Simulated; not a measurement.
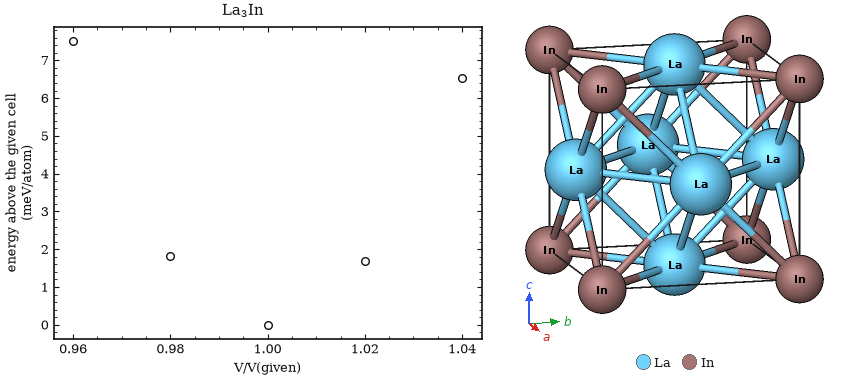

Plotted: energy above the given cell against V/V(given) for La₃In, space group Pm-3m (No. 221) (cell built by us, not taken from a database). The conventional cell is drawn beside the plot.

Structure:
```cif
data_structure
_symmetry_space_group_name_H-M 'P 1'
_symmetry_Int_Tables_number 1
_cell_length_a 4.9623
_cell_length_b 4.9623
_cell_length_c 4.9623
_cell_angle_alpha 90.000
_cell_angle_beta 90.000
_cell_angle_gamma 90.000
_cell_volume 122.19
loop_
_atom_site_label
_atom_site_type_symbol
_atom_site_fract_x
_atom_site_fract_y
_atom_site_fract_z
_atom_site_occupancy
La1 La 0.00000 0.50000 0.50000 1
La2 La 0.50000 0.50000 0.00000 1
La3 La 0.50000 0.00000 0.50000 1
In1 In 0.00000 0.00000 0.00000 1
```

Calculation: plane-wave density functional theory, PAW datasets, Gaussian smearing 0.05 eV: equation of state, the given zero-pressure cell scaled in volume with shape and atoms relaxed (as far as symmetry leaves them free). Level: BLYP with D3(BJ), no spin polarisation. The state reached is without moments.

- exact exchange fraction: 0
- fraction rule: fixed
- exchange screening: 0 1/Å
- wave cutoff: 420 eV
- k mesh: 6×6×6

V(given) is 30.55 Å³/atom.

From this curve and the settings, what does the calculation give for the pressure at the same points?

The pressure falls from 2.04 GPa at V/V(given) 0.96 to −1.65 GPa at 1.04, and changes sign near 1.00.

```json
{"V/V(given)": "0.96", "pressure (GPa)": "2.04"}
{"V/V(given)": "0.98", "pressure (GPa)": "0.97"}
{"V/V(given)": "1.00", "pressure (GPa)": "0.01"}
{"V/V(given)": "1.02", "pressure (GPa)": "-0.86"}
{"V/V(given)": "1.04", "pressure (GPa)": "-1.65"}
```

Limits of the calculation: no spin-orbit coupling, which matters for these elements.

Run times: 5 of the runs behind this (inputs of 4 atoms) took 1.3 to 1.4 s of wall time each (median 1.4 s), on 4 threads of Arm Neoverse V2. Launch command: `dft run input.yaml --threads 4 --pin off --max-ram 6144MiB --backend cpu --events-out ev --progress --plain --runs-dir out`. The hosts were shared with other jobs. The program was a development build.
